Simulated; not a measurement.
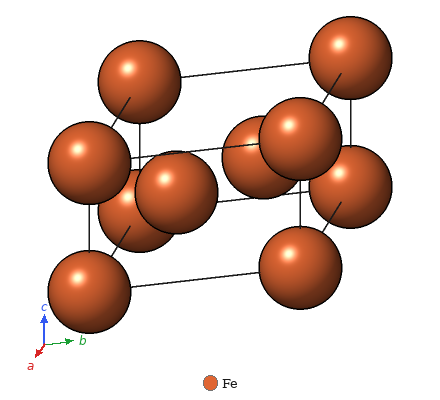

Fe (P6/mmm, No. 191): the input geometry of a calculation; the starting structure was generated, so it need not be a known form of this composition.

```yaml
crystal:
  lattice:
    - [3.90613, 0.00000, 0.00000]
    - [-1.95307, 3.38281, 0.00000]
    - [0.00000, 0.00000, 2.46406]
  atoms:
    - { symbol: Fe, position: [0.00000, 0.00000, 0.00000] }
    - { symbol: Fe, position: [0.33333, 0.66667, 0.50000] }
    - { symbol: Fe, position: [0.66667, 0.33333, 0.50000] }
```

Q: What will a Z-contrast image along [001] show? The image is simulated as a sum over atoms of Z^1.7, blurred by a 1.23 Å probe (no channelling). The probe carries 25 % of its weight in a tail 2.5 times as wide. The display is stretched by a gamma of 0.65; percentages refer to the linear signal. Shot noise and the speckle of an amorphous layer were added.

A: The columns repeat on a hexagonal net with a repeat of 2.26 Å (plane group p6mm). All columns are alike (Fe). The shortest distance between visible columns is 2.26 Å in projection. Along the beam the structure repeats every 2.46 Å (by the cell; the image doesn't show it).

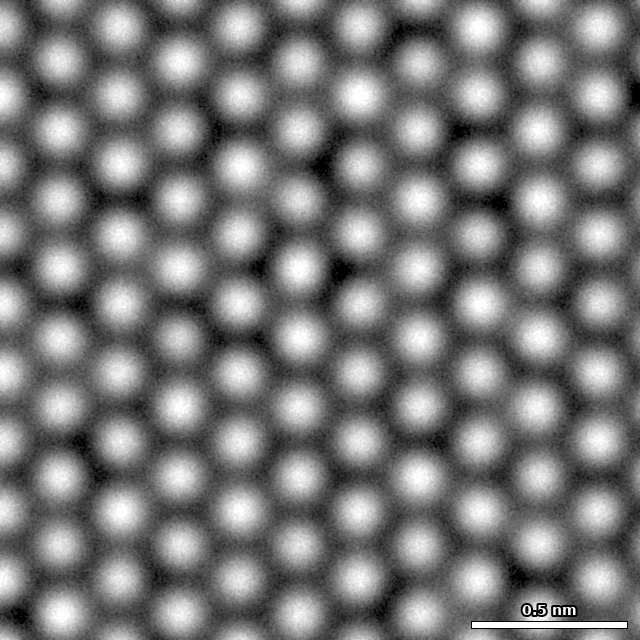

The simulated image.

Cost: the run behind this (3 atoms in its input) took 5.1 s of wall time on 2 threads (processor not recorded). The program was a development build.
